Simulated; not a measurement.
The input:

```
crystal:
  lattice:
    - [3.98622995, 0.0, 0.0]
    - [0.0, 3.98622995, 0.0]
    - [0.0, 0.0, 7.9724599]
  atoms:
    - { symbol: Fe, position: [0.0, 0.0, 0.0], spin: 4.0 }
    - { symbol: Fe, position: [0.0, 0.0, 0.5], spin: -4.0 }
    - { symbol: O, position: [0.5, 0.0, 0.0] }
    - { symbol: O, position: [0.5, 0.0, 0.5] }
    - { symbol: O, position: [0.0, 0.5, 0.0] }
    - { symbol: O, position: [0.0, 0.5, 0.5] }
    - { symbol: O, position: [0.0, 0.0, 0.25] }
    - { symbol: O, position: [0.0, 0.0, 0.75] }
    - { symbol: La, position: [0.5, 0.5, 0.25] }
    - { symbol: La, position: [0.5, 0.5, 0.75] }
kpoints:
  mp_grid: { grid: [6, 6, 3], shift: [0, 0, 0] }
  band_path:
    path:
      - [0.0, 0.0, 0.0]
      - [0.0, 0.5, 0.0]
      - [0.5, 0.5, 0.0]
      - [0.0, 0.0, 0.0]
      - [0.5, 0.5, 1.0]
      - [0.0, 0.5, 0.0]
      - [0.5, 0.5, 1.0]
      - [0.5, 0.5, 0.0]
    npoints: 10
magnetization:
  spin_polarized: true
scf:
  occupations: { method: fermi_dirac }
  lower_state_search: "off"
  max_iter: 200
hamiltonian:
  pseudopotentials: { kind: paw }
  xc: pbe
  hubbard:
    sites: [{ species: Fe, l: d, u_eff: 5.29 }]
    projectors: all-electron-ortho-atomic
basis:
  ecutwfc: 420
  fft_grid_basis: typed
output:
  forces: true
  stress: true
  eigenvalues: true
  bader: true
  populations: true
  elf: true
  write_potential: true
  volumetric_format: npy
  dos:
    e_range: [-12, 8]
    de: 0.05
    projected: { site_lists: { Fe: [Fe], La: [La], O: [O] } }
  write_density: true
checkpoint:
  read: saved_state
```

Run as:
```bash
dft run input.yaml --threads 2 --pin off --max-ram 5120MiB --backend cpu --events-out ev --progress --plain --runs-dir out
```

What Bader charges does it give?

The Bader charges are La +2.10 e, Fe +1.86 e and O −1.32 e. Summed over the cell, La gives up most (4.2 e) and O takes most (7.9 e). La has the largest basins, 18.9 Å³ on average, and Fe the smallest, 7.2 Å³.

The structure was built from a prototype or by substitution, so it need not be a known phase.

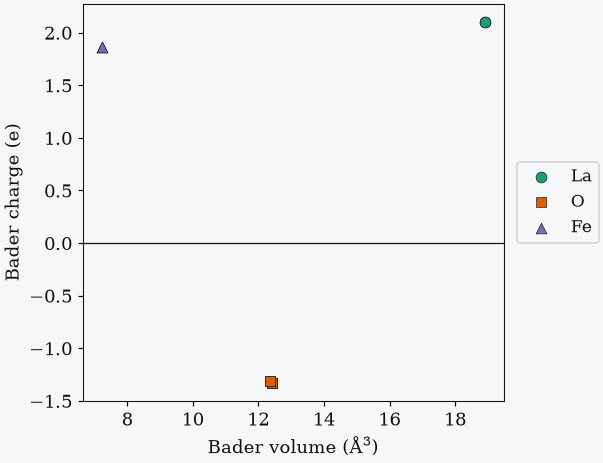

Bader charges of the atoms (positive: electrons lost), against the volumes of their basins.

Run time: the run behind this (10 atoms in its input) took 59 s of wall time on 2 threads of Arm Neoverse V2, with a peak memory of 1.1 GiB. The host was shared with other jobs. The program was a development build.
